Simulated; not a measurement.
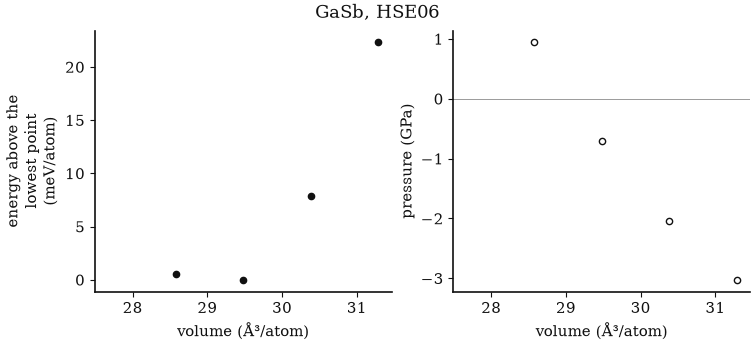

The picture above shows the energy above the lowest point and pressure against volume for GaSb, space group F-43m (No. 216) (one of a set of cubic test structures, which need not be the stable phase).

Calculation (development build): equation of state of a cubic crystal from periodic Kohn-Sham density functional theory without spin, third-order Birch-Murnaghan fit to the free energies; pressure corrected for the finite basis. Level: HSE06.

structure type zinc blende; atoms in cell 2; space group number 216; lattice centring face-centred primitive; k mesh 4×4×4; occupation method Fermi–Dirac; occupation width 0.1 eV; wave cutoff 700 eV; datasets hard PAW; density tolerance 1e-10 eV; bands 27; density cutoff ratio 4; search for lower states default; exchange singularity regularized.

The point at volume 27.67 Å³/atom is left out of the plot. What does the calculation give there?

```csv
volume (Å³/atom),energy above the lowest point (meV/atom),pressure (GPa)
27.67,11.3,2.947
```

Limits of the calculation: coarse k-mesh, values are not converged in k; pseudopotentials made with PBE, not this functional.
